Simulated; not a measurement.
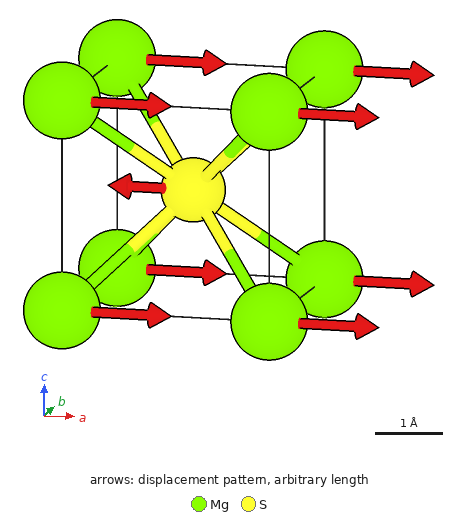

One vibrational mode of a crystal of MgS (a generated structure) at a fixed volume at the zone centre. Displacements are drawn as red arrows; their common scale and sign are arbitrary. Style: ball-and-stick. Shown: the cell of the calculation, slightly off an axis.

All numbers below come from DFT LDA, scalar-relativistic, plane waves, PAW.

Input file:
```yaml
crystal:
  lattice:
    - [3.22, 0.0, 0.0]
    - [0.0, 3.22, 0.0]
    - [0.0, 0.0, 3.22]
  atoms:
    - { symbol: Mg, position: [0.0, 0.0, 0.0] }
    - { symbol: S, position: [0.5, 0.5, 0.5] }
basis:
  ecutwfc: 420
kpoints:
  mp_grid: { grid: [14, 14, 14] }
hamiltonian:
  xc: lda
scf:
  occupations: { method: fermi_dirac, width: 0.15 }
output:
  eigenvalues: true
phonons:
  method: dfpt
  eigenvectors: true
```

Run as
```bash
dft run input.yaml --threads 1 --pin off --max-ram 1228MiB --backend cpu --events-out ev --progress --plain --runs-dir out
```

The frequencies depend somewhat on the k-mesh and the smearing.

### Describe the mode and give its frequency.

This is the T₁u mode (triply degenerate; one member of the set is drawn) at 0.46 THz, the only optical level, infrared-active by symmetry. The Mg sublattice moves against the S sublattice, along a; the kinetic energy is shared as Mg 57 %, S 43 %. In this calculation the crystal has no gap, so free carriers would screen its infrared response.

The LDA phonon run behind this took 47 s of wall time on one thread of Arm Neoverse N1, with a peak memory of 0.53 GiB. The host was shared, and the program was a development build.
